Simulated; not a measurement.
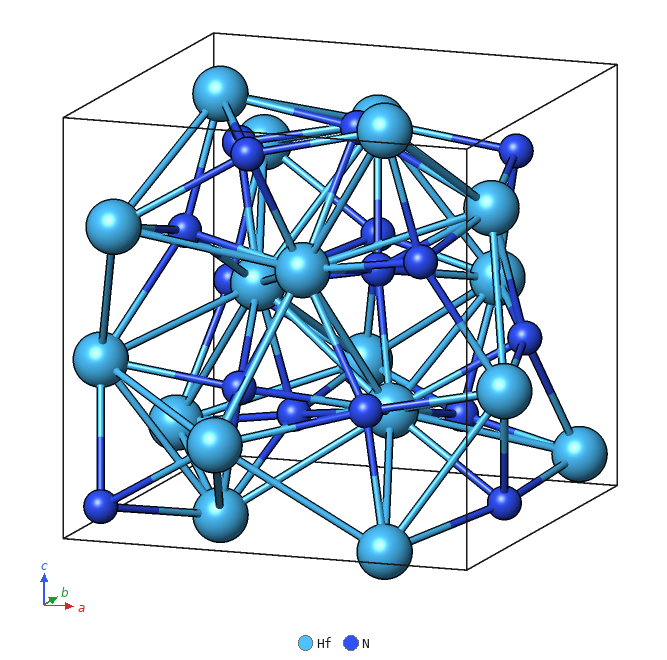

An orthographic ball-and-stick view of the structure, slightly off an axis. Atoms at the boundary of the conventional unit cell (the box) are drawn once for each face, edge or corner they touch.

The cell is given by a = 6.70 Å, b = 6.70 Å, c = 6.70 Å, α = 90.00°, β = 90.00°, γ = 90.00°.

Bonding distances used: Hf–Hf up to 3.22 Å, Hf–N up to 2.79 Å (cut-off distances).

The composition is Hf3N4.

Question: Give the crystal system and centring.

Answer: Body-centred cubic.

Question: How many neighbours does N have, and of what kind?

Answer: Each N has six Hf in a distorted octahedral arrangement at about 2.2 to 2.4 Å.

Question: How far does the bonding extend?

Answer: The bonds build a three-dimensional framework.

Starting structure: a structure as deposited in the Crystallography Open Database. Earlier steps of the study may have refined or changed the cell and positions. It went into a calculation with the program.

At this level of theory the cell isn't at rest (stretched, at -12 GPa), so its distances can differ from those at equilibrium, the more so the softer the solid.

Timing: the run behind this (14 atoms in its input) took 15 s on 4 threads of Arm Neoverse V1, with a peak memory of 0.77 GiB. The command was `dft run input.yaml --threads 4 --pin off --max-ram 8192MiB --backend cpu --events-out ev --progress --plain --runs-dir out`. The host was shared, and the program was a development build.
